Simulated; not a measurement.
```
Ga N
1.0
     2.16462    2.16462    0.00000
    -2.16462    2.16462    0.00000
     0.00000    0.00000    4.67020
Ga N
2 2
Direct
  0.00000 0.00000 0.00000
  0.50000 0.50000 0.50000
  0.50000 0.00000 0.25000
  0.00000 0.50000 0.75000
```

Space group I-4m2; started from the zincblende prototype, which need not be the ambient phase; changed on purpose from its base cell (epitaxial xy strain -3.8%); computed pressure about 14 GPa in this cell.

The calculation used DFT, PBE, plane waves, PAW.

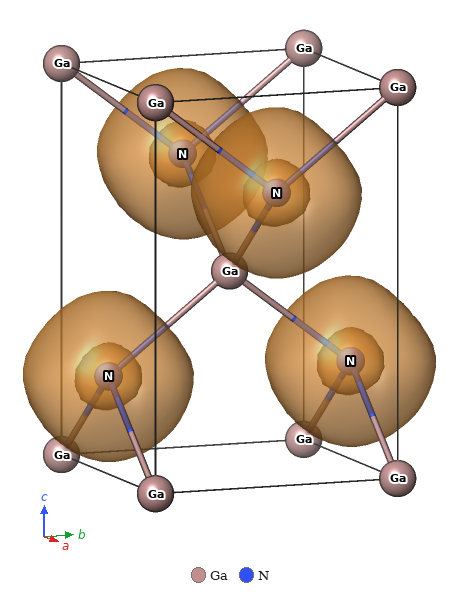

GaN. Isosurface of the ELF at 0.6 (orange), seen slightly off an axis. Core shells and regions of very low density are left out. Sticks mark near contacts.

Q: Describe the localisation domains.

A: The surface consists of two regions wrapped around N (the valence shell of each), counted in one cell of 4 atoms. Regions shared between cells count once. Profiles from the grid: Ga–N (1.93 Å): the ELF peaks at about 0.85 in the valence shell of N, 0.6 Å from its nucleus, and is about 0.45 at the midpoint.

Q: Does the calculation make it a metal, or give it a gap?

A: It is gapped, with a Kohn–Sham gap of 1.8 eV at the computed k-points (the band edges may lie off the mesh, which would make the gap smaller).

The PBE single point behind this (2 atoms in its input) took 1.3 s of wall time on 4 threads of Arm Neoverse V1, with a peak memory of 0.33 GiB. Command: `dft run input.yaml --threads 4 --pin off --max-ram 3686MiB --backend cpu --events-out ev --progress --plain --runs-dir out`. The host was shared, and the program was a development build.
